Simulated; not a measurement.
# Run report: ZnSe, geometry relaxation (part 2 of 2)

ZnSe (4 atoms in the cell); DFT with r2SCAN, PAW plane waves, no spin polarisation; cutoff 500 eV, 7×7×4 k-mesh, Fermi–Dirac smearing. The structure is a generated one, with these elements put on the sites of a known structure type; it need not be a known phase.

Geometry of the input (Å; fractional positions):
```
4.0198  0.0000  0.0000
-2.0099  3.4813  0.0000
0.0000  0.0000  6.5904
Zn 0.3333  0.6667  0.0000
Zn 0.6666  0.3333  0.5000
Se 0.3333  0.6667  0.3750
Se 0.6666  0.3333  0.8750
```

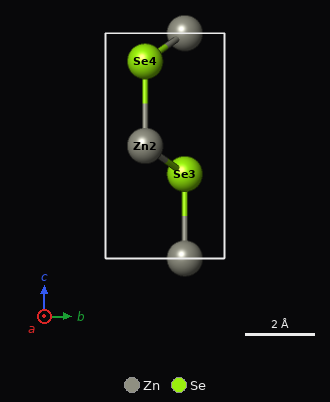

The geometry at step 1 of the log (ball-and-stick view of the cell of the calculation, along the a axis; atoms are numbered from 1 in the order of the input).

What the program printed, continued
```
SCF iter   1: F=-17610.979667 eV  HF=-17610.977834 eV  |F-HF|=1.83e-3  |Δ(HF+E_count)|=         —  Δρ=5.89e-4  dr2=3.86e-4  dr2_τ=6.29e-4  ethr=7.15e-7  ⟨swp⟩=2.0  Hψ=3901  notcnv=0
preconditioner: auto → Resta (q_TF=auto, 2.515 Å⁻¹)  ε∞=4.9  [insulator: Δε(μ)=1.895 eV  Ē_g=11.747 eV  σ=0.100 eV  W_gap=1.00  n_scr=22 (ndim 8)  ℏωp=23.3 eV  f_vac=0.111  D(μ)=0.00/eV (n_scr^D=0)  ε∞_Penn≈4.9]
SCF iter   2: F=-17610.979998 eV  HF=-17610.980013 eV  |F-HF|=1.59e-5  |Δ(HF+E_count)|=   2.18e-3  Δρ=2.94e-4  dr2=7.58e-5  dr2_τ=2.69e-6  ethr=6.90e-7  ⟨swp⟩=2.0  Hψ=1249  notcnv=0
SCF iter   3: F=-17610.980007 eV  HF=-17610.980009 eV  |F-HF|=2.29e-6  |Δ(HF+E_count)|=   4.50e-6  Δρ=1.59e-4  dr2=2.89e-5  dr2_τ=2.45e-7  ethr=1.35e-7  ⟨swp⟩=2.0  Hψ=1488  notcnv=0
SCF iter   4: F=-17610.980007 eV  HF=-17610.980011 eV  |F-HF|=4.31e-6  |Δ(HF+E_count)|=   2.50e-6  Δρ=8.95e-5  dr2=4.23e-6  dr2_τ=4.64e-8  ethr=5.15e-8  ⟨swp⟩=2.0  Hψ=1200  notcnv=0
SCF iter   5: F=-17610.980010 eV  HF=-17610.980010 eV  |F-HF|=2.88e-7  |Δ(HF+E_count)|=   1.07e-6  Δρ=2.48e-5  dr2=6.21e-7  dr2_τ=1.43e-8  ethr=7.56e-9  ⟨swp⟩=2.0  Hψ=1200  notcnv=0
SCF iter   6: F=-17610.980010 eV  HF=-17610.980010 eV  |F-HF|=1.26e-8  |Δ(HF+E_count)|=   6.93e-8  Δρ=1.55e-5  dr2=1.65e-7  dr2_τ=3.98e-9  ethr=7.14e-10  ⟨swp⟩=9.4  Hψ=6889  notcnv=0
SCF 2 converged in 6 iterations: F = -17610.980010 eV  dr2 = 1.65e-7
relax step   2: F+E_penalty+E_count = -17610.98001041 eV  Δ(F+E_penalty+E_count) = -3.283e-3 eV  max|allowed force component| = 1.011e-2 eV/Å  Δτ_max = 0.0022 Å  P = -0.148 GPa  Ω = 91.240 Å³  energy of the carried Pulay correction = +1.498e-4 eV  (6 SCF iters, dr2 threshold 4.00e-7 eV, accepted)
Crystal: 4 atoms, lattice volume = 91.021 Å³
iter 1 solved again at ethr=4.81e-8 eV; its pass at ethr=3.10e-3 eV (dr2=2.70e-5 eV) is discarded
SCF iter   1: F=-17610.980141 eV  HF=-17610.980051 eV  |F-HF|=8.98e-5  |Δ(HF+E_count)|=         —  Δρ=1.62e-4  dr2=2.50e-5  dr2_τ=3.76e-5  ethr=4.81e-8  ⟨swp⟩=2.0  Hψ=3711  notcnv=0
preconditioner: auto → Resta (q_TF=auto, 2.516 Å⁻¹)  ε∞=4.9  [insulator: Δε(μ)=1.916 eV  Ē_g=11.751 eV  σ=0.100 eV  W_gap=1.00  n_scr=22 (ndim 8)  ℏωp=23.4 eV  f_vac=0.111  D(μ)=0.00/eV (n_scr^D=0)  ε∞_Penn≈4.9]
SCF iter   2: F=-17610.980159 eV  HF=-17610.980160 eV  |F-HF|=8.84e-7  |Δ(HF+E_count)|=   1.09e-4  Δρ=7.45e-5  dr2=4.69e-6  dr2_τ=1.62e-7  ethr=4.47e-8  ⟨swp⟩=2.0  Hψ=1249  notcnv=0
SCF iter   3: F=-17610.980160 eV  HF=-17610.980160 eV  |F-HF|=1.63e-8  |Δ(HF+E_count)|=   3.00e-7  Δρ=3.51e-5  dr2=1.47e-6  dr2_τ=2.19e-8  ethr=8.38e-9  ⟨swp⟩=2.0  Hψ=1488  notcnv=0
SCF iter   4: F=-17610.980160 eV  HF=-17610.980160 eV  |F-HF|=1.30e-7  |Δ(HF+E_count)|=   1.98e-7  Δρ=1.82e-5  dr2=2.06e-7  dr2_τ=2.10e-9  ethr=2.63e-9  ⟨swp⟩=2.2  Hψ=1301  notcnv=0
SCF iter   5: F=-17610.980160 eV  HF=-17610.980160 eV  |F-HF|=3.94e-8  |Δ(HF+E_count)|=   1.09e-8  Δρ=6.59e-6  dr2=4.22e-8  dr2_τ=9.01e-10  ethr=1.57e-10  ⟨swp⟩=8.7  Hψ=6307  notcnv=0
SCF 3 converged in 5 iterations: F = -17610.980160 eV  dr2 = 4.22e-8
  Residual-converged pass: ⟨swp⟩=1.0  Hψ=912  notcnv=0  max |occ|·‖R‖ = 7.1e-9 eV (tolerance 1.0e-8 eV)  dr2=4.22e-8  dr2_τ=9.01e-10  dr2_onsite=4.20e-8  max |Δocc| = 1.3e-15
  greatest PAW one-centre occupation: 1.000 electrons in one spin orbital (limit 2), on the Se atom at site 2 (counted from 0), in its partial waves of l = 2
relax step   3: F+E_penalty+E_count = -17610.98015983 eV  Δ(F+E_penalty+E_count) = -1.494e-4 eV  max|allowed force component| = 3.280e-3 eV/Å  Δτ_max = 0.0007 Å  P = +0.006 GPa  Ω = 91.021 Å³  energy of the carried Pulay correction = +1.831e-4 eV  (5 SCF iters, dr2 threshold 8.78e-8 eV, accepted)
Basis set: ecut = 500 eV, 2309 PW (Γ), exchange–correlation on 120×120×192 points (64 copies of the dense FFT grid, shifted against one another)
Initial wavefunctions: pseudopotential atomic-orbital guess (no wavefunctions were taken with the density)
iter 1 solved again at ethr=6.85e-8 eV; its pass at ethr=3.10e-3 eV (dr2=3.84e-5 eV) is discarded
SCF iter   1: F=-17610.979991 eV  HF=-17610.979991 eV  |F-HF|=1.29e-7  |Δ(HF+E_count)|=         —  Δρ=1.17e-5  dr2=5.31e-8  dr2_τ=2.49e-8  ethr=6.85e-8  ⟨swp⟩=3.0  Hψ=5861  notcnv=0
preconditioner: auto → Resta (q_TF=auto, 2.516 Å⁻¹)  ε∞=5.0  [insulator: Δε(μ)=1.919 eV  Ē_g=11.749 eV  σ=0.100 eV  W_gap=1.00  n_scr=22 (ndim 8)  ℏωp=23.4 eV  f_vac=0.112  D(μ)=0.00/eV (n_scr^D=0)  ε∞_Penn≈5.0]
SCF iter   2: F=-17610.979991 eV  HF=-17610.979991 eV  |F-HF|=3.53e-8  |Δ(HF+E_count)|=   6.01e-7  Δρ=1.75e-5  dr2=1.32e-7  dr2_τ=2.37e-9  ethr=9.49e-11  ⟨swp⟩=2.0  Hψ=1441  notcnv=0
SCF iter   3: F=-17610.979991 eV  HF=-17610.979991 eV  |F-HF|=2.43e-9  |Δ(HF+E_count)|=   1.64e-9  Δρ=4.79e-6  dr2=1.16e-8  dr2_τ=5.98e-10  ethr=9.49e-11  ⟨swp⟩=2.0  Hψ=1200  notcnv=0
SCF iter   4: F=-17610.979991 eV  HF=-17610.979991 eV  |F-HF|=9.64e-10  |Δ(HF+E_count)|=  6.00e-10  Δρ=8.72e-7  dr2=9.62e-10  dr2_τ=9.34e-12  ethr=2.07e-11  ⟨swp⟩=2.0  Hψ=1200  notcnv=0
SCF iter   5: F=-17610.979991 eV  HF=-17610.979991 eV  |F-HF|=2.55e-11  |Δ(HF+E_count)|=   1.06e-9  Δρ=3.40e-7  dr2=1.86e-10  dr2_τ=1.83e-12  ethr=1.72e-12  ⟨swp⟩=3.0  Hψ=1787  notcnv=0
SCF iter   6: F=-17610.979991 eV  HF=-17610.979991 eV  |F-HF|=3.64e-12  |Δ(HF+E_count)|=  2.18e-11  Δρ=1.30e-7  dr2=2.45e-11  dr2_τ=6.60e-13  ethr=1.00e-12  ⟨swp⟩=4.5  Hψ=4054  notcnv=0
SCF 4 converged in 6 iterations: F = -17610.979991 eV  dr2 = 2.45e-11
relax step   4: F+E_penalty+E_count = -17610.97999056 eV  Δ(F+E_penalty+E_count) = +1.693e-4 eV  max|allowed force component| = 3.349e-3 eV/Å  Δτ_max = 0.0000 Å  P = +0.003 GPa  Ω = 91.021 Å³  stress off target by 9.42e-3 GPa  SCF on the basis re-selected at this cell (its energy is not comparable with the rows above)  (6 SCF iters)
basis re-selected at this cell: Δ(F+E_penalty+E_count) = +1.693e-4 eV, ΔP = -0.003 GPa vs the last step (what re-selecting the basis moved, of the pressure what is left beyond the Pulay correction that the steps carried, after the strain that the cell walked since its last selection, with what the two solves' SCF thresholds leave and, on support functions, any second-order correction that the steps lacked; it is no measure of the basis error at this ecutwfc). The dense FFT grid was sized anew with the basis: this SCF ran on 30×30×48 points, the steps before it on 30×30×50, so part of this shift can come from that change (see relax.cell in the input reference). This SCF's stress stands 9.42e-3 GPa from its target on what of the cell is left free (relax.cell.stress_tol is 5.00e-2 GPa) and its largest allowed force component is 3.35e-3 eV/Å (relax.f_tol is 3.00e-2 eV/Å): within both
SCF converged after 6 iterations
Free energy (F): -17610.979991 eV
Harris-Foulkes:  -17610.979991 eV  (|F-HF|=3.64e-12)
Internal energy: -17610.979987 eV  (E = F + TS)
E sigma→0 (E₀):  -17610.979989 eV
Entropy (-TS):   -0.000004 eV (-0.001 meV/atom)
Fermi energy:    7.537522 eV
--- Per-component energies (eV) ---
  E_band       = -799.236411
  E_kinetic    = 499.165989
  E_local      = -8810.504307  (includes V_loc(G=0)·N_el)
  E_nonlocal   = 45.982100
  E_hartree    = 4088.458602
  E_xc         = -444.441449
  E_vxc        = -318.524483  (∫ρ·V_xc dr)
  E_paw        = -7551.067311  (= ΣΔE_a)
  E_vpaw       = -408.412897  (= ΣTr[D̂ρ^β])
  E_aug_tail   = -0.000490  (compensation charges beyond the density's cutoff)
  E_vtau       = 16.140760  (kinetic-family band-sum trace: ∫τ·v_τ [+ j·A + Jᵃ·Aᵃ] dr)
  E_ewald      = -5434.678342
  E_core_change = -3.894778  (= ΣΔE_core)
  E_smearing   = -0.000004  (= −TS)
  E_closure    = 0.000000  (closes the sum)
  Σ components = -17610.979991   (vs F -17610.979991, Δ=0.00e0)
--- Forces (eV/Å), atoms counted from 1 ---
  atom   1  Zn     0.00000000     0.00000000     0.00335253
  atom   2  Zn     0.00000000    -0.00000000     0.00335253
  atom   3  Se     0.00000000     0.00000000    -0.00334617
  atom   4  Se    -0.00000000    -0.00000000    -0.00334617
  max |Σ_I F_I| component: 1.27e-5 eV/Å
--- Stress (GPa, compression-positive) ---
        0.009421      -0.000000      -0.000000
        0.000000       0.009421       0.000000
       -0.000000       0.000000      -0.008422
  P = ⅓ Tr σ = 0.0035 GPa (0.035 kbar)
--- Band table (eV; the first three rows and the last of 24) ---
  k-point 0: bands = ["-41.0999", "-41.0998", "-41.0977", "-41.0977", "-41.0976", "-41.0976", "-41.0921", "-41.0921", "-41.0920", "-41.0920", "-7.2484", "-6.4315", "-0.2180", "-0.2075", "-0.2075", "-0.1372", "-0.1372", "0.1531", "0.1531", "0.2036", "0.2036", "0.3352", "1.1528", "5.5817", "5.5817", "6.4043", "6.4953", "6.4953", "8.4143", "9.3496", "12.6945", "12.6945", "12.9804", "14.1743"]
  k-point 1: bands = ["-41.0998", "-41.0998", "-41.0977", "-41.0977", "-41.0976", "-41.0976", "-41.0921", "-41.0921", "-41.0920", "-41.0920", "-7.1435", "-6.5688", "-0.2143", "-0.1998", "-0.1998", "-0.1503", "-0.1503", "0.0416", "0.1623", "0.1623", "0.1981", "0.1981", "1.9284", "5.1671", "5.7037", "5.7037", "6.3478", "6.3478", "9.4251", "9.5091", "12.6944", "12.8109", "12.8109", "13.8119"]
  k-point 2: bands = ["-41.0998", "-41.0998", "-41.0976", "-41.0976", "-41.0976", "-41.0976", "-41.0920", "-41.0920", "-41.0920", "-41.0920", "-6.8720", "-6.8720", "-0.1777", "-0.1777", "-0.1777", "-0.1777", "-0.1629", "-0.1629", "0.1821", "0.1821", "0.1821", "0.1821", "3.4138", "3.4138", "6.0131", "6.0131", "6.0131", "6.0131", "9.8409", "9.8409", "13.2062", "13.2062", "13.2062", "13.2062"]
  k-point 23: bands = ["-41.0996", "-41.0996", "-41.0977", "-41.0977", "-41.0976", "-41.0976", "-41.0920", "-41.0920", "-41.0919", "-41.0919", "-6.2344", "-6.2344", "-0.0998", "-0.0998", "-0.0573", "-0.0573", "0.0781", "0.0781", "0.1677", "0.1677", "0.3960", "0.3960", "1.6705", "1.6705", "3.6067", "3.6067", "5.0828", "5.0828", "10.7420", "10.7420", "12.9052", "12.9052", "13.8904", "13.8904"]
--- Relaxed structure (3 steps of the walk, 3 accepted, 1 SCFs on fresh bases) ---
  F+E_penalty+E_count = -17610.97999056 eV   max|allowed force component| = 3.349e-3 eV/Å   (the final SCF, on the basis selected at the relaxed cell)
  cell:  # Å, volume = 91.0215 Å³
    - [3.9995235658896338, -2.872160938364112e-7, 8.746219544433664e-35]
    - [-1.999761534208383, 3.4636891547029944, -3.136464591319087e-35]
    - [1.433918958174203e-34, -1.6387645236276606e-34, 6.570474591461283]
  atoms:
    - { symbol: Zn, position: [0.3333333333333332, 0.6666666666666666, 0.00044673216303473635] }
    - { symbol: Zn, position: [0.6666666666666666, 0.3333333333333333, 0.5004467321630347] }
    - { symbol: Se, position: [0.3333333333333332, 0.6666666666666666, 0.3745532678369653] }
    - { symbol: Se, position: [0.6666666666666666, 0.3333333333333333, 0.8745532678369652] }
--- Löwdin populations: 4 sites ---
  site symbol       q [e]
     0     Zn     10.7261
     1     Zn     10.7261
     2     Se     17.0887
     3     Se     17.0887
  spilling = 0.006614 (of n_electrons = 56.000000)
--- Bader charges: 4 sites ---
  site symbol  charge [e]  shift [e]
     0     Zn      0.8382     0.0009
     1     Zn      0.8382     0.0009
     2     Se     -0.8382     0.0009
     3     Se     -0.8382     0.0009
  estimated error of the sums over rays = 4.1e-4 e
```

Trajectory as extended XYZ (Å, eV, eV/Å), 4 frames, from step=1 to step=4
```
4
Lattice="4.0198 0.0000 0.0000 -2.0099 3.4813 0.0000 0.0000 0.0000 6.5904" Properties=species:S:1:pos:R:3:forces:R:3 step=1 energy=-17610.97673 pressure_GPa=-0.82
Zn    0.0000    2.3209    0.0000    0.0000   0.0000   0.0195
Zn    2.0099    1.1604    3.2952    0.0000   0.0000   0.0195
Se    0.0000    2.3209    2.4714    0.0000   0.0000  -0.0195
Se    2.0099    1.1604    5.7666    0.0000   0.0000  -0.0195
4
Lattice="4.0028 0.0000 0.0000 -2.0014 3.4665 0.0000 0.0000 0.0000 6.5755" Properties=species:S:1:pos:R:3:forces:R:3 step=2 energy=-17610.98001 pressure_GPa=-0.15
Zn    0.0000    2.3110    0.0022    0.0000   0.0000   0.0101
Zn    2.0014    1.1555    3.2900    0.0000   0.0000   0.0101
Se    0.0000    2.3110    2.4636    0.0000   0.0000  -0.0101
Se    2.0014    1.1555    5.7513    0.0000   0.0000  -0.0101
4
Lattice="3.9995 0.0000 0.0000 -1.9998 3.4637 0.0000 0.0000 0.0000 6.5705" Properties=species:S:1:pos:R:3:forces:R:3 step=3 energy=-17610.98016 pressure_GPa=0.01
Zn    0.0000    2.3091    0.0029    0.0000   0.0000   0.0032
Zn    1.9998    1.1546    3.2882    0.0000   0.0000   0.0032
Se    0.0000    2.3091    2.4610    0.0000   0.0000  -0.0033
Se    1.9998    1.1546    5.7462    0.0000   0.0000  -0.0033
4
Lattice="3.9995 0.0000 0.0000 -1.9998 3.4637 0.0000 0.0000 0.0000 6.5705" Properties=species:S:1:pos:R:3:forces:R:3 step=4 energy=-17610.97999 pressure_GPa=0.00
Zn    0.0000    2.3091    0.0029    0.0000   0.0000   0.0034
Zn    1.9998    1.1546    3.2882    0.0000   0.0000   0.0034
Se    0.0000    2.3091    2.4610    0.0000   0.0000  -0.0033
Se    1.9998    1.1546    5.7462    0.0000   0.0000  -0.0033
```

Summary

| quantity | value |
| --- | --- |
| outcome | converged |
| space group (tolerance 0.01 Å) | P6₃mc (186) |
| electrons treated | 56 |
| free energy | −17610.9800 eV |
| Fermi energy | 7.538 eV |
| pressure | 0.00 GPa |
| final volume | 91.02 Å³ |
| electronic character | gap of 1.92 eV |
| largest force (length of the vector) at the end | 0.003 eV/Å |
| final cell | a = 4.000 Å, b = 4.000 Å, c = 6.570 Å, α = 90.00°, β = 90.00°, γ = 120.00° |
| hardware | 2 threads of Arm Neoverse V1, 24 GiB of memory available, shared host |
| wall time | 62 s (CPU time 2.1 min) |
| peak memory | 0.58 GiB |

Remarks

Warnings of the run: the structure was made exactly symmetric.
